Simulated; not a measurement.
# Run report: La$_{2}$NiO$_{4}$, band-structure calculation (part 2 of 2)

Continued. System: La$_{2}$NiO$_{4}$ (I4/mmm, 7 atoms in the cell). Method: DFT with r2SCAN, PAW plane waves, Ueff = 5.73 eV on Ni d, spin-polarised; cutoff 500 eV, 5×5×5 k-mesh, Fermi–Dirac smearing, collinear spins. The structure is a generated one, with these elements put on the sites of a known structure type; it need not be a known phase.

Geometry of the input (Å; fractional positions):
```
0.0000  3.8449  0.0000
3.8449  0.0000  0.0000
1.9224  1.9224  -6.2366
La 0.3550  0.3550  0.2900
La 0.6450  0.6450  0.7100
Ni 0.0000  0.0000  0.0000
O  0.5000  0.0000  0.0000
O  0.0000  0.5000  0.0000
O  0.1520  0.1520  0.6960
O  0.8480  0.8480  0.3040
```

## Output, continued
```
  k-point 0 ↑: bands = ["-94.4781", "-53.3870", "-53.3824", "-53.3824", "-19.8890", "-19.6634", "-6.6897", "-5.9894", "-5.7979", "-5.0578", "-2.9663", "-2.9663", "-2.7674", "-2.7674", "-2.3622", "-2.2384", "6.6282", "8.0355", "8.0355", "8.4378", "8.4378", "8.4620", "8.5456", "8.6763", "9.8119", "10.2405", "10.2405", "10.8396", "10.8397", "11.1206", "11.4144", "11.7290", "11.7290", "14.4685", "15.9146", "15.9441", "16.4058", "16.4058", "16.4306", "16.4324"]
  k-point 1 ↑: bands = ["-94.4781", "-53.3869", "-53.3824", "-53.3824", "-19.8720", "-19.6816", "-6.7872", "-5.9554", "-5.6332", "-5.0580", "-3.0060", "-3.0060", "-2.7240", "-2.7240", "-2.6697", "-2.0592", "6.5598", "8.0088", "8.0089", "8.4622", "8.4735", "8.4735", "8.6761", "8.7684", "9.8506", "10.1148", "10.1148", "10.8893", "10.8893", "10.9312", "11.4889", "11.7741", "11.7741", "14.1486", "16.0066", "16.1908", "16.3488", "16.4139", "16.4139", "16.4352"]
  k-point 2 ↑: bands = ["-94.4781", "-53.3870", "-53.3824", "-53.3824", "-19.8339", "-19.7214", "-6.9176", "-5.8104", "-5.4832", "-5.0583", "-3.0520", "-3.0520", "-2.9391", "-2.6721", "-2.6721", "-1.9993", "6.4669", "7.9782", "7.9782", "8.4625", "8.5127", "8.5127", "8.6759", "9.1533", "9.9169", "9.9701", "9.9701", "10.7388", "10.9187", "10.9187", "11.4544", "11.8442", "11.8442", "13.7657", "16.0949", "16.2149", "16.4249", "16.4249", "16.4432", "16.4760"]
  k-point 62 ↓: bands = ["-91.2677", "-50.3507", "-50.3503", "-50.2987", "-19.7157", "-19.6582", "-6.6860", "-6.1838", "-5.4983", "-5.1679", "-3.0611", "-3.0054", "-2.7802", "-2.5731", "-2.3964", "-2.0955", "7.3792", "7.5278", "7.8720", "8.0740", "9.0691", "9.1924", "9.5648", "9.7591", "10.3469", "10.5974", "10.8328", "11.1963", "11.4882", "11.7600", "11.8716", "15.5133", "16.0363", "16.3269", "16.4696", "16.4961", "16.5386", "16.6074", "16.7518", "16.7847"]
Occupation matrices written to [file]
--- Löwdin populations: 7 sites ---
  site symbol       q [e]    m [muB]
     0     La     10.0611     0.0165
     1     La     10.0611     0.0165
     2     Ni     16.6465     1.6374
     3      O      6.7800     0.0552
     4      O      6.7800     0.0552
     5      O      6.7317     0.0450
     6      O      6.7317     0.0450
  spilling = 0.003248 (of n_electrons = 64.000000)
--- Bader charges: 7 sites ---
  site symbol  charge [e]  shift [e]    m [muB]
     0     La      2.0254     0.0000     0.0148
     1     La      2.0254     0.0000     0.0148
     2     Ni      1.3774     0.0129     1.6998
     3      O     -1.3119     0.0042     0.0363
     4      O     -1.3119     0.0042     0.0363
     5      O     -1.4022     0.0023     0.0382
     6      O     -1.4022     0.0023     0.0382
  estimated error of the sums over rays = 4.8e-4 e
```

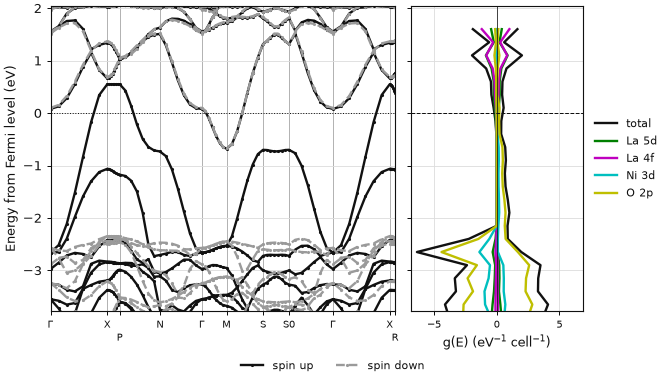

**Figure 1.** Band structure along Γ–X–P–N–Γ–M–S–S0–Γ–X–R and density of states (projected on Löwdin-orthogonalised atomic shells), with energies from the Fermi level. Bands cross the Fermi level: a metal at this level of theory.

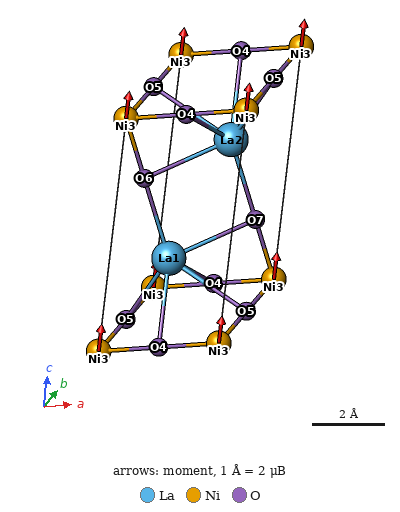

**Figure 2.** Magnetic moments of the sites as red arrows (ball-and-stick view of the cell of the calculation, seen at an oblique angle; atoms are numbered from 1 in the order of the input); small moments hardly show. The run is collinear, so the axis drawn is arbitrary. Site moments: Ni3 (1.64 μB). They are counted near the atoms and needn't add up to the moment of the cell.

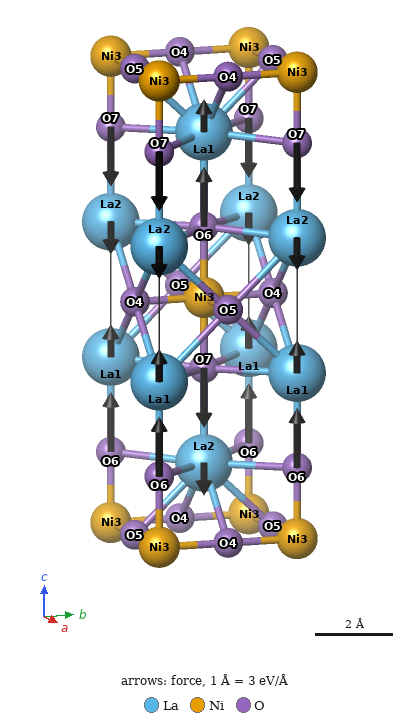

**Figure 3.** Forces on the atoms as black arrows (ball-and-stick view of the cell 2 times as large as that of the calculation, set on its symmetry axes, seen slightly off an axis; atoms are numbered from 1 in the order of the input). The largest act on O6, O7 (4.79 eV/Å); La1, La2 (2.63 eV/Å). The geometry is not a stationary point of this energy.

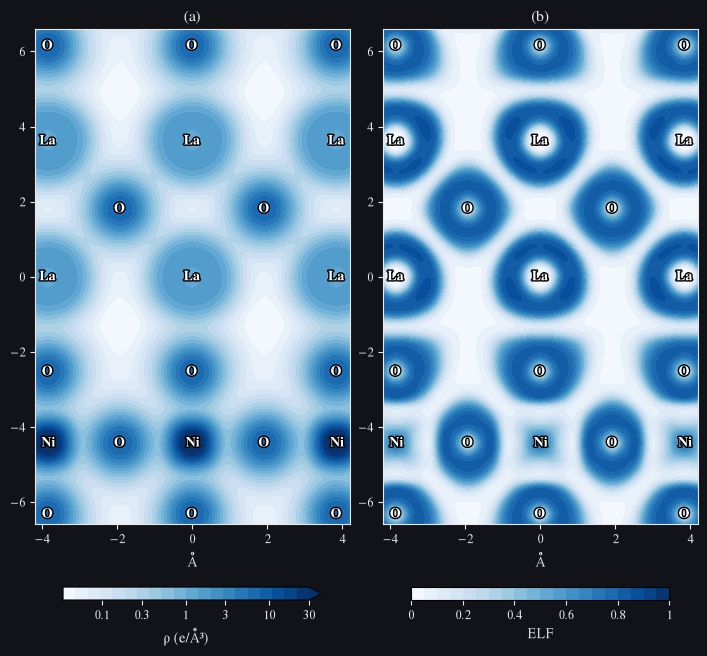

**Figure 4.** (a) valence electron density; (b) electron localisation function on the (100) plane of the conventional cell. The section cuts through La, Ni and O sites. Ni–O (1.90 Å): the density is about 0.67 e/Å³ at the midpoint; the ELF is about 0.15 at the midpoint. La–O (2.64 Å): ρ is about 0.29 e/Å³ halfway; the ELF is about 0.15 at the midpoint, which marks a contact without a shared pair. Away from the nuclei the density in this plane falls to 0.03 e/Å³ at its lowest. The strong features right at La and Ni lie inside the PAW spheres (semicore, d or f shells) and say nothing about bonding. The plotted fields are those of the smooth pseudo-waves, so they aren't physical inside the PAW spheres.

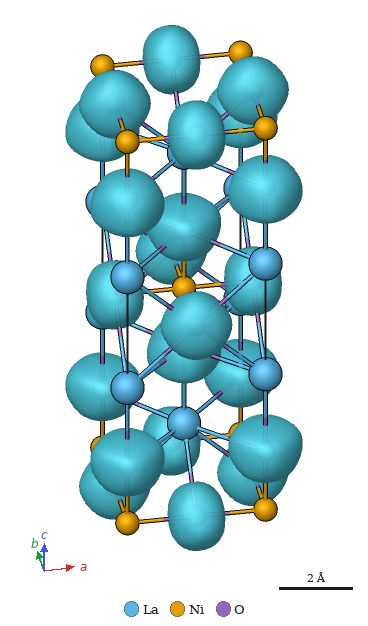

**Figure 5.** Isosurface of the ELF at 0.6 (cyan), seen at an oblique angle. Core shells and regions of very low density are left out. Sticks mark near contacts. The outline is the cell set on symmetry axes. Along the contacts the grid gives the following. Ni–O (1.90 Å): the ELF is about 0.15 at the midpoint. La–O (2.53 Å): the ELF is about 0.20 at the midpoint, which marks a largely ionic contact.

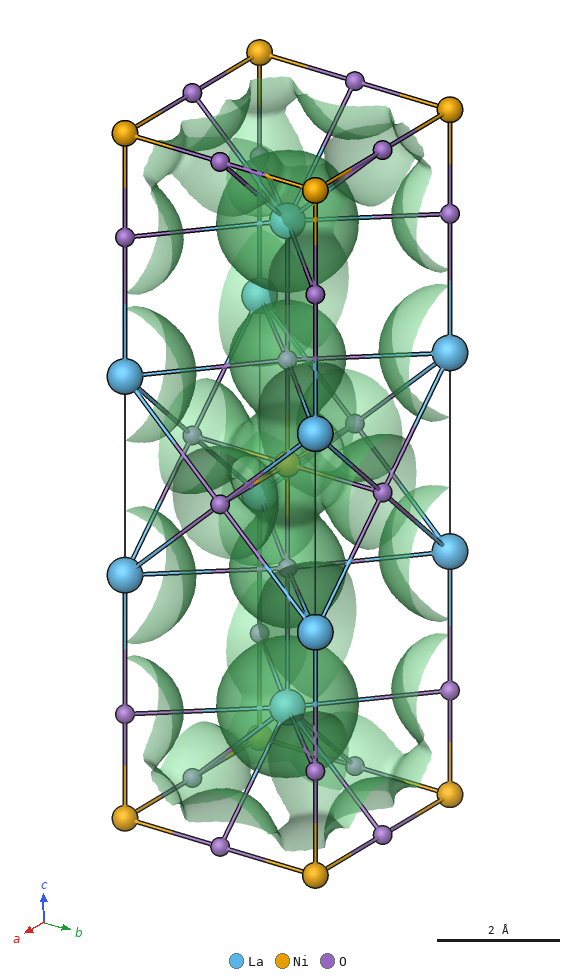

**Figure 6.** Isosurface of the valence pseudo-density at 0.4 e/Å³ (green), seen at an oblique angle. Sticks mark near contacts. The outline is the cell set on symmetry axes. At this value the density is joined into sheets; it holds about 85 % of the electrons treated as valence (semicore included). It is pinched off along the La–O (2.53 Å), La–O (2.64 Å) and La–O (2.72 Å) contacts. On the grid the lowest density along these lines, outside the cores, is 0.66 e/Å³ (Ni–O, 1.90 Å), 0.33 e/Å³ (La–O, 2.53 Å), 0.26 e/Å³ (La–O, 2.64 Å) and 0.21 e/Å³ (La–O, 2.72 Å).

Time and hardware: the run behind this (7 atoms in its input) took 2.2 min of wall time on one thread (processor not recorded). Launch command: `dft run input.yaml --threads 1 --pin off --max-ram 2560MiB --backend cpu --events-out ev --progress --plain --runs-dir out`. The program was a development build.
